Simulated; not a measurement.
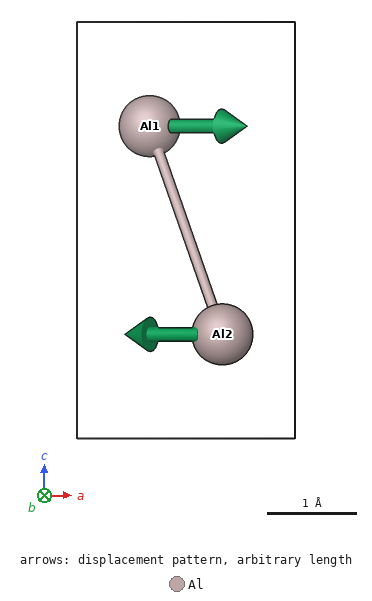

The lowest optical mode of solid Al (a generated structure), space group P6₃/mmc (No. 194), at the zone centre. The green arrows are the displacements of the atoms (eigenvector over the root of the mass), of arbitrary overall length and sign. A ball-and-stick model of the conventional cell, seen along the b axis. Lengths and directions refer to the drawn axes.

These are results of DFT PBE, scalar-relativistic, plane waves, PAW, not measurements. (plane-wave cutoff 420 eV; k-point mesh 24 × 24 × 12; occupations fermi dirac; smearing width 0.15 eV; no spin polarisation)

The frequencies depend somewhat on the k-mesh and the smearing.

Question: Is the structure stable against all modes at this point?

Answer: Yes: this softest mode has a real frequency, and so have all others here. That speaks for this wave vector alone: the rest of the zone isn't judged here. This is the E₂g mode (doubly degenerate; one member of the set is drawn) at 139 cm⁻¹, the lowest optical level, Raman-active by symmetry. All motion is along a; atoms of one kind move against one another, with no net shift of their sublattice.

Cost: the PBE phonon run behind this needed 5 min (wall time) on one thread of Arm Neoverse V2, with a peak memory of 1.8 GiB. Launch command: `dft run input.yaml --threads 1 --pin off --max-ram 2560MiB --backend cpu --events-out ev --progress --plain --runs-dir out`. The host was shared with other jobs. The program was a development build.
